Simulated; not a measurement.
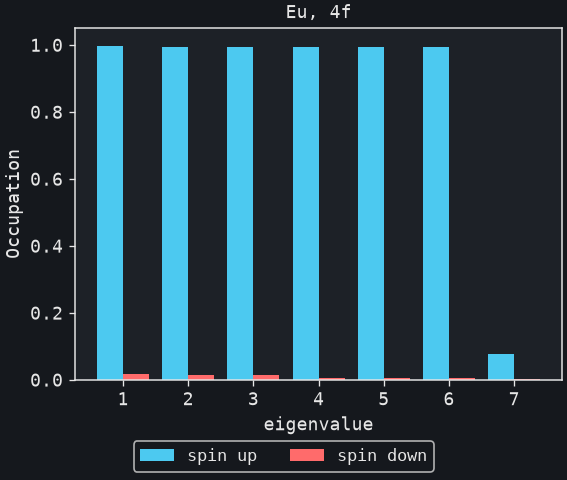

Eigenvalues of the local occupation matrix of the f shell (Löwdin-orthogonalised atomic projectors).

System: EuN, space group Fm-3m (No. 225), 2 atoms in the cell, rocksalt type.

```
Eu N
1.0
     0.00000    2.46899    2.46899
     2.46899    0.00000    2.46899
     2.46899    2.46899    0.00000
Eu N
1 1
Cartesian
  2.4690 2.4690 2.4690
  0.0000 0.0000 0.0000
```

Method: DFT r2SCAN + D4+U, scalar-relativistic, plane waves, PAW, Ueff = 4 eV on Eu f, spin-polarised, 8×8×8 k mesh, 500 eV cutoff.

### What configuration do these occupations show?

Counting eigenvalues over 0.6 as filled, Eu has 6 filled f states (f⁶), 6 up and 0 down; the eigenvalues sum to 6.1. The small eigenvalues come from mixing with neighbours' orbitals.

The occupations of the open shells lower the symmetry of the state. The cell is at 7 GPa in this functional. Spin-orbit coupling is left out, which matters for Eu. Open shells can settle in several states, and this one need not be the lowest.

Time and hardware: the run behind this (2 atoms in its input) needed 13 s of wall time on 4 threads of Arm Neoverse N1, with a peak memory of 0.51 GiB. The host was shared, so the time is rough. The program was a development build.
